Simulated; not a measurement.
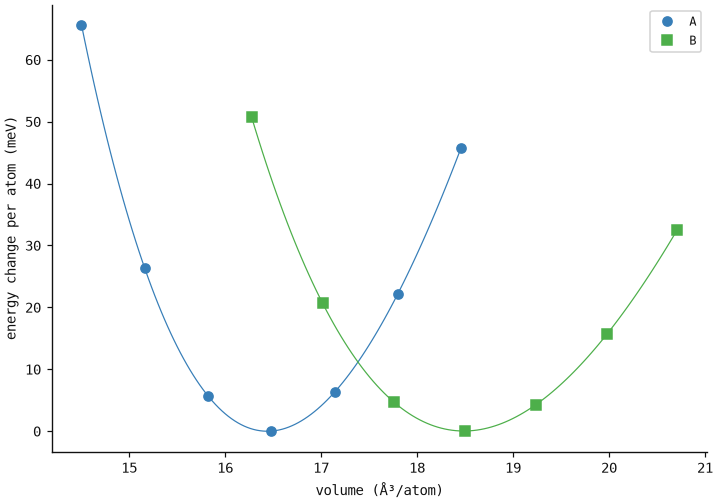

The figure compares two calculations of the energy against volume, each curve from its own zero. The first is for Al, space group P6/mmm (No. 191).

The cell holds 3 atoms.

How it was computed, with an electronic-structure code: plane-wave DFT, scalar-relativistic PAW made under PBE with cores redone for the functional, no dispersion; the given relaxed cell is scaled uniformly, energy at zero smearing counts from the unscaled cell, pressure at the given Fermi-Dirac smearing is positive in compression. Level: LDA, no spin polarisation.

```csv
setting,value
wave cutoff,420 eV
smearing width,0.1 eV
k mesh,9×9×13
```

In the second, the level changes from LDA to BLYP, each curve being scaled from that level's own relaxed cell. The second calculation uses k mesh 9×9×12.

Q: Which of A and B is the second calculation, and what did the change do?

A: B. The equilibrium volume rises from 16.44 to 18.49 Å³/atom (+12 %) and the bulk modulus falls from 73.2 to 48.3 GPa (−34 %). As usual, the local density approximation binds more tightly than this gradient-corrected functional.

V0 and the bulk modulus come from third-order Birch–Murnaghan fits.

Timing: 14 timed runs behind this (inputs of 3 atoms) needed 0.95 to 1.4 s of wall time each (median 1.1 s), on 2 threads of Arm Neoverse V2 (where recorded). Some hosts were shared, and the program was a development build.
